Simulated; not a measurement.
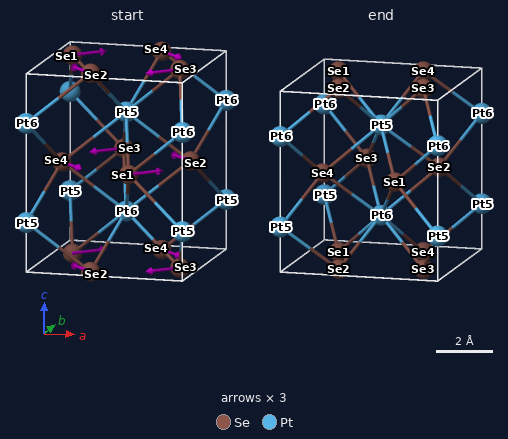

The structure of crystalline PtSe₂ (a generated structure, set up in I4/mcm) before (left) and after (right) a relaxation, at one scale. The purple arrows give the displacements (the part carried along by the change of the cell is left out), 3 times their true length.

A ball-and-stick model of the conventional cell (2 times the calculation's cell), seen slightly off an axis. Lengths and directions refer to the drawn axes.

The start is a swapped structure.

Theory: DFT, PAW plane waves, r2SCAN. Settings: plane-wave cutoff 500 eV; k-point mesh 7 × 7 × 7; occupations fermi dirac; smearing width 0.1462 eV; no spin polarisation; cell and atoms relaxed; force threshold 0.03 eV/Å; at most 40 steps.

**Summarise the run.**

After 9 accepted moves (10 points after the start) the energy has fallen by 2.578 eV per cell of the calculation. The largest force component goes from 4.7 to 0.00098 eV/Å. Pressure: 5.73 GPa at the start and −0.03 GPa at the end. The SCF was repeated once at an unchanged geometry on a basis and grid sized afresh for the cell, which shifted the energy by 0.8 meV per cell of the calculation at most. The largest moves relative to the cell, 0.48 Å, are those of Se1, Se2, Se3 and Se4. Se2 goes along [−1 1 0]. Pt stays in place. Cell: a = b 5.850 → 5.895 Å (+0.8 %), c 7.310 → 6.666 Å (−8.8 %). Volume −7.4 %. Among the contacts that change: Se1–Se3 2.019 → 2.993 Å, Se1–Pt5 2.956 → 2.732 Å. Near contacts open: Se1–Se3 (2.02 → 2.99 Å), Se2–Se4 (2.02 → 2.99 Å). Among the angles between lasting bonds that change: Pt5–Se1–Pt5 138.0° → 155.2°, Pt5–Se1–Pt6 88.8° → 99.4°. The space group stays I4/mcm (No. 140). The run took 4.1 min on 2 threads of AMD EPYC 7R43 64-Core Processor (Zen 3) (shared host), peak memory 1.2 GiB.
